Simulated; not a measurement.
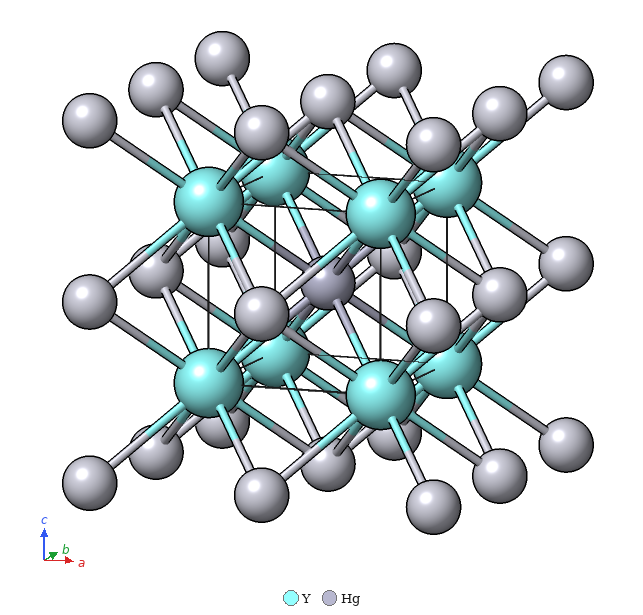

We look at a ball-and-stick model of the crystal slightly off an axis. Atoms at the boundary of the conventional unit cell (the box) are drawn once for each face, edge or corner they touch. Every bond is drawn to its end, so some atoms lie outside the box, in fainter colours.

YHg, caesium chloride (CsCl, B2) type, space group Pm-3m (No. 221), a = 3.728 Å, b = 3.728 Å, c = 3.728 Å, α = 90.00°, β = 90.00°, γ = 90.00°. The model was built from a structure type known for this compound. Earlier steps of the study may have refined or changed the cell and positions. The program was used for an electronic-structure calculation on it.

This one geometry was computed with an electronic-structure code (DFT, plane waves, PAW) at five levels of theory: PBE with spin-orbit coupling, PBEsol, PBE, r2SCAN and LDA.

**Which level gives the highest pressure at this volume, and what does that say about its equilibrium volume?**

Highest: PBE (0.0 GPa), which points to the largest equilibrium volume. Lowest, with the smallest volume: LDA (-5.6 GPa). Levels within 0.5 GPa of each other can't be told apart.

**How does the band gap change with the level of theory?**

All levels give a metal.

**Collect the results in a table.**

| level | cutoff (eV) | k-mesh of the run's cell | gap (eV) | pressure (GPa) |
| --- | --- | --- | --- | --- |
| PBE with spin-orbit coupling | 420 | 10×10×10 | metal | -0.7 |
| PBEsol | 420 | 10×10×10 | metal | -3.3 |
| PBE | 420 | 10×10×10 | metal | 0.0 |
| r2SCAN | 500 | 10×10×10 | metal | -1.3 |
| LDA | 420 | 10×10×10 | metal | -5.6 |

Gaps are taken on the k-mesh, the band path or extra points of each run.

Wall times with 2 atoms in the input: PBE single point, 1.5 s; LDA single point, 1.9 s; PBEsol single point, 1.9 s; r2SCAN single point, 5.2 s; PBE single point with spin-orbit coupling, 14 s. They ran on 2 threads of Arm Neoverse V1. Launch command: `dft run input.yaml --threads 2 --pin off --max-ram 2662MiB --backend cpu --events-out ev --progress --plain --runs-dir out`. The times give a sense of scale, and aren't a controlled comparison. The hosts were shared, and the program was a development build.
